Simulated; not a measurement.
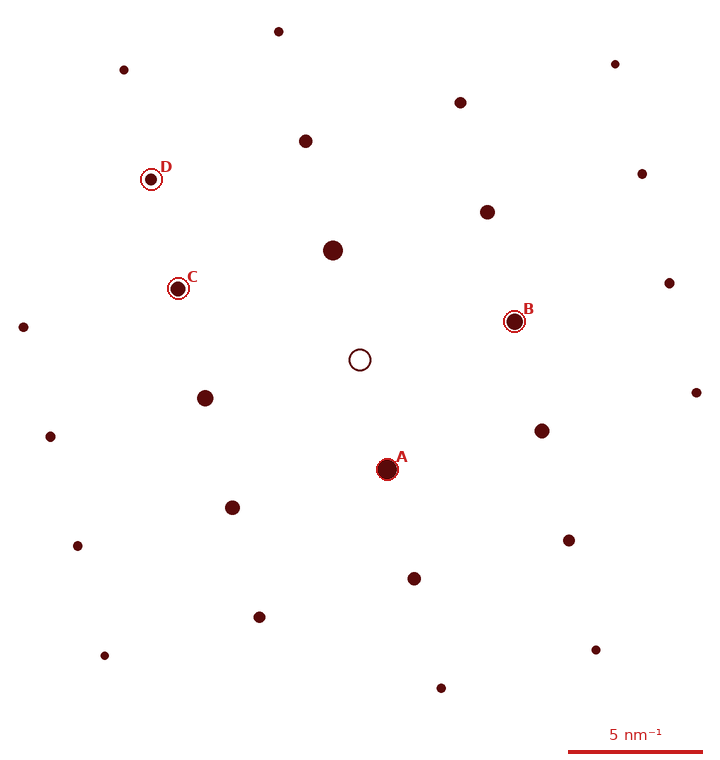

Kinematic zone-axis pattern, calculated for 100 keV electrons with B = 1 Å². The zone axis points towards the electron source and the pattern is seen from the source side.

The sample is Co, space group Pm-3m (No. 221), a = 2.37 Å. Structure: the geometry relaxed with the program, DFT, RPBE, plane waves (420 eV) with PAW, scalar-relativistic; the starting structure was generated, so it need not be a known form of this composition.

```cif
data_structure
_symmetry_space_group_name_H-M 'Pm-3m'
_symmetry_Int_Tables_number 221
_cell_length_a 2.3655
_cell_length_b 2.3655
_cell_length_c 2.3655
_cell_angle_alpha 90.000
_cell_angle_beta 90.000
_cell_angle_gamma 90.000
_cell_volume 13.24
loop_
_atom_site_label
_atom_site_type_symbol
_atom_site_symmetry_multiplicity
_atom_site_Wyckoff_symbol
_atom_site_fract_x
_atom_site_fract_y
_atom_site_fract_z
_atom_site_occupancy
Co1 Co 1 a 0.00000 0.00000 0.00000 1
```

Spot A is indexed 0 0 -1 and spot B -1 1 0.

### What are the indices of the remaining marked spots?

C = −A − B = 1 -1 1 (d = 1.366 Å). D = −2A − B = 1 -1 2 (d = 0.966 Å).

### Find the zone axis.

The cross product of A and B is parallel to [110]; every spot obeys hu + kv + lw = 0.

### What are the spacings of A and B and the angle between them?

d(A) = 2.365 Å, d(B) = 1.673 Å, and the angle is 90.0°.

Time and hardware: the RPBE relaxation behind this took 10 s of wall time on 2 threads (processor not recorded). The program was a development build.
